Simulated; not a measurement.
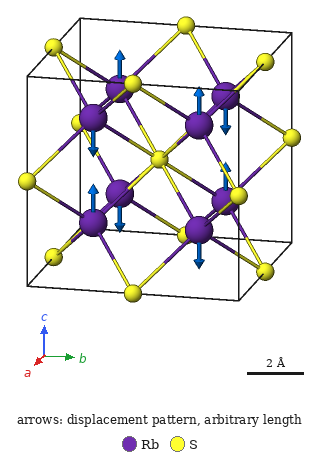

Lattice vibrations of crystalline Rb2S (a generated structure), space group Fm-3m (No. 225), at the zone centre. The optical levels lie at 79 (×3), 134 (×3) cm⁻¹. One mode is drawn. Displacements are drawn as blue arrows; their common scale and sign are arbitrary. The picture is a ball-and-stick view of the conventional cell (4 times the calculation's cell), seen slightly off an axis. Lengths and directions refer to the drawn axes.

The calculation used DFT PBE, scalar-relativistic, plane waves, PAW. Set-up: plane-wave cutoff 420 eV; k-point mesh 6 × 6 × 6; occupations fixed; no spin polarisation.

Frequencies are those without the non-analytic (LO–TO) term.

To which level does it belong?

Answer. The level at 79 cm⁻¹. This is the T₂g mode (triply degenerate; one member of the set is drawn), the lowest optical level, Raman-active by symmetry. The S atoms stay at rest; all motion is along c; atoms of one kind move against one another, with no net shift of their sublattice.

Cost: the PBE phonon run behind this needed 1.7 min of wall time on one thread of Arm Neoverse V2, with a peak memory of 0.71 GiB. Command: `dft run input.yaml --threads 1 --pin off --max-ram 2048MiB --backend cpu --events-out ev --progress --plain --runs-dir out`. The host was shared, and the program was a development build.
